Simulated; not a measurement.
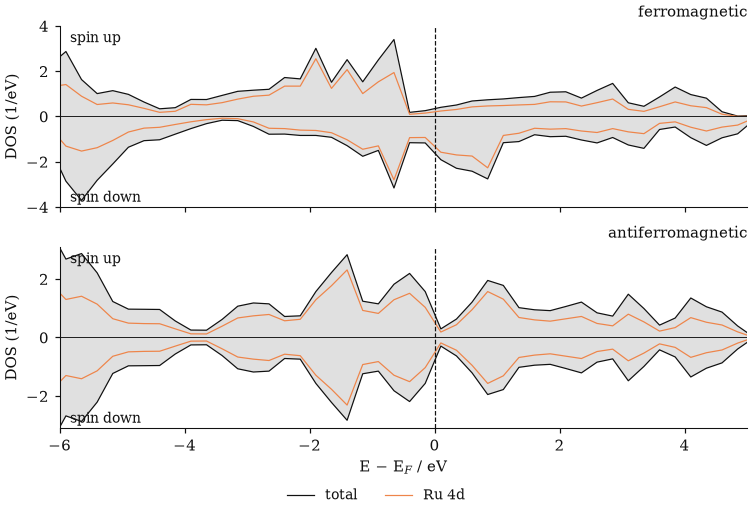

Spin-resolved densities of states of RuN, space group Fm-3m (No. 225), 4 atoms in the cell, a structure borrowed from another compound, in two magnetic states on the same cell (spin down negative; each from its own Fermi level). Computed with an electronic-structure code: DFT with PBE, PAW plane waves, Ueff = 2.82 eV on Ru d, spin-polarised, 7×7×7 k mesh, 420 eV cutoff.

How does the magnetic order change the electronic structure?

Answer. Ferromagnetic: net moment 2.4 μB, local moments 2.4 μB in all, metal; antiferromagnetic: net moment 0.0 μB, local moments 1.8 μB in all, metal.

Which of these states is lowest in energy?

Answer. The ferromagnetic one; the antiferromagnetic state lies 23 meV an atom higher. Other orders weren't compared here.

The structure was built from a prototype or by substitution, so it need not be a known phase.

Run times: of two timed runs behind this (inputs of 4 atoms), the shorter needed 26 s of wall time and the longer 60 s, on one thread (processor not recorded). The program was a development build.
